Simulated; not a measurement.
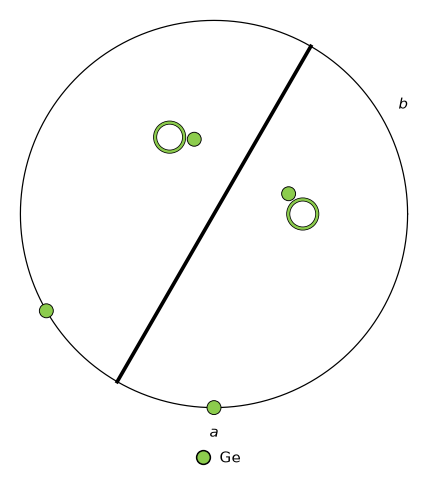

For Ge, coordinates from a relaxation with DFT r2SCAN, scalar-relativistic, plane waves, PAW; the starting structure was generated, so it need not be a known form of this composition: directions from one germanium atom at (0.523, 0.477, 0.703) to its bonded neighbours, in stereographic projection down c (filled: above the plane of the page or in it, open: below). Geometry calculated from the standardised cell; symmetry tolerance 0.002 Å.

Neighbours are counted up to 2.93 Å for Ge. The symmetry elements of the site are drawn in: heavy lines are mirror planes (a heavy rim: a mirror in the plane of the page); lens, triangle, square and hexagon are 2-, 3-, 4- and 6-fold axes, a lens in an open square is −4, a triangle in an open hexagon −6; thin dashed diameters join the ends of axes that lie in the page; a small open circle marks inversion.

```yaml
crystal:
  lattice:
    - [6.30826, 0.00000, 0.00000]
    - [-3.15413, 5.46312, 0.00000]
    - [0.00000, 0.00000, 24.55578]
  atoms:
    - { symbol: Ge, position: [0.13835, 0.86165, 0.88400] }
    - { symbol: Ge, position: [0.13835, 0.27670, 0.88400] }
    - { symbol: Ge, position: [0.72330, 0.86165, 0.88400] }
    - { symbol: Ge, position: [0.19498, 0.80502, 0.78266] }
    - { symbol: Ge, position: [0.61004, 0.80502, 0.78266] }
    - { symbol: Ge, position: [0.19498, 0.38996, 0.78266] }
    - { symbol: Ge, position: [0.52316, 0.47684, 0.70305] }
    - { symbol: Ge, position: [0.52316, 0.04632, 0.70305] }
    - { symbol: Ge, position: [0.95368, 0.47684, 0.70305] }
    - { symbol: Ge, position: [0.81017, 0.18983, 0.96362] }
    - { symbol: Ge, position: [0.37965, 0.18983, 0.96362] }
    - { symbol: Ge, position: [0.81017, 0.62035, 0.96362] }
    - { symbol: Ge, position: [0.80502, 0.19498, 0.21734] }
    - { symbol: Ge, position: [0.80502, 0.61004, 0.21734] }
    - { symbol: Ge, position: [0.38996, 0.19498, 0.21734] }
    - { symbol: Ge, position: [0.86165, 0.13835, 0.11600] }
    - { symbol: Ge, position: [0.27670, 0.13835, 0.11600] }
    - { symbol: Ge, position: [0.86165, 0.72330, 0.11600] }
    - { symbol: Ge, position: [0.18983, 0.81017, 0.03638] }
    - { symbol: Ge, position: [0.18983, 0.37965, 0.03638] }
    - { symbol: Ge, position: [0.62035, 0.81017, 0.03638] }
    - { symbol: Ge, position: [0.47684, 0.52316, 0.29695] }
    - { symbol: Ge, position: [0.04632, 0.52316, 0.29695] }
    - { symbol: Ge, position: [0.47684, 0.95368, 0.29695] }
    - { symbol: Ge, position: [0.47168, 0.52832, 0.55067] }
    - { symbol: Ge, position: [0.47168, 0.94337, 0.55067] }
    - { symbol: Ge, position: [0.05663, 0.52832, 0.55067] }
    - { symbol: Ge, position: [0.52832, 0.47168, 0.44933] }
    - { symbol: Ge, position: [0.94337, 0.47168, 0.44933] }
    - { symbol: Ge, position: [0.52832, 0.05663, 0.44933] }
    - { symbol: Ge, position: [0.85649, 0.14351, 0.36972] }
    - { symbol: Ge, position: [0.85649, 0.71299, 0.36972] }
    - { symbol: Ge, position: [0.28701, 0.14351, 0.36972] }
    - { symbol: Ge, position: [0.14351, 0.85649, 0.63028] }
    - { symbol: Ge, position: [0.71299, 0.85649, 0.63028] }
    - { symbol: Ge, position: [0.14351, 0.28701, 0.63028] }
```

Q: How many neighbours are there, and at what angles?

A: 6: 2 Ge at 2.70 Å, 2 Ge at 2.72 Å, 2 Ge at 2.74 Å. Angles between bonds: 58° (1×), 60° (1×), 82° (1×), 88° (2×), 90° (2×), 100° (2×), 127° (2×), 131° (2×), 132° (2×).

Q: What is the site's symmetry in the crystal?

A: Point group m (Cs), order 2: one mirror plane. In R-3m, No. 166, hexagonal axes this is Wyckoff position 18h.

Cost: the r2SCAN cell relaxation behind this (12 atoms in its input) took 2.4 min (wall time) on 4 threads (processor not recorded). The program was a development build.
